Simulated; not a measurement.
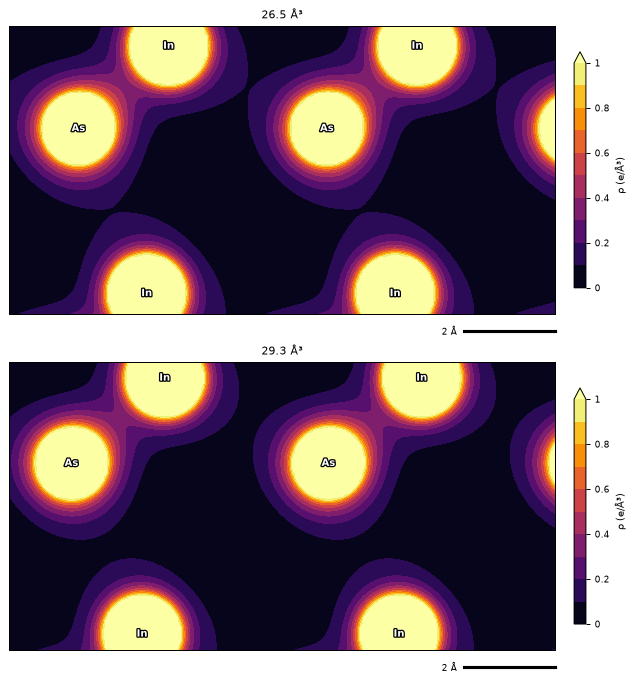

InAs. The valence charge density (pseudo) of cells scaled evenly to different volumes (given per atom above each panel), on the (111) plane of each (indices in the axes of the cell below), at one length scale and on one colour scale.

A generated structure, not necessarily the stable one.

Theory: Kohn-Sham DFT of a periodic cell, PBE, built-in PAW.

The largest cell:

```yaml
crystal:
  lattice:
    - [4.79348, 0.00000, 0.00000]
    - [-2.39674, 4.15128, 0.00000]
    - [0.00000, 0.00000, 2.94920]
  atoms:
    - { symbol: In, position: [0.00000, 0.00000, 0.00000] }
    - { symbol: As, position: [0.66667, 0.33333, 0.00000] }
```

| volume (Å³/atom) | In–As contact in the plane (Å) | ρ at its midpoint (e/Å³) | pressure (GPa) | 
| --- | --- | --- | --- |
| 26.52 | 2.676 | 0.370 | 5.6 | 
| 27.09 | 2.695 | ? | ? | 
| 29.34 | 2.767 | 0.322 | 0.2 | 

Question: Estimate the missing row, and compare with the calculation.

Answer: Over the known rows ln ρ falls by 1.53 per Å of In–As distance (the line through the two), which gives 0.359 e/Å³ at 2.695 Å; the calculation gives 0.360 e/Å³. For the pressure, a straight line in volume between the neighbouring rows gives 4.5 GPa; the calculation gives 4.3.

Time and hardware: 3 timed runs behind this (PBE single point; inputs of 2 atoms) needed 3.1 to 3.2 s of wall time each, on one thread of Intel Xeon at 2.3 GHz. Launch command: `dft run input.yaml --threads 1 --pin off --max-ram 3584MiB --backend cpu --events-out ev --progress --plain --runs-dir out`. The hosts were shared, and the program was a development build.
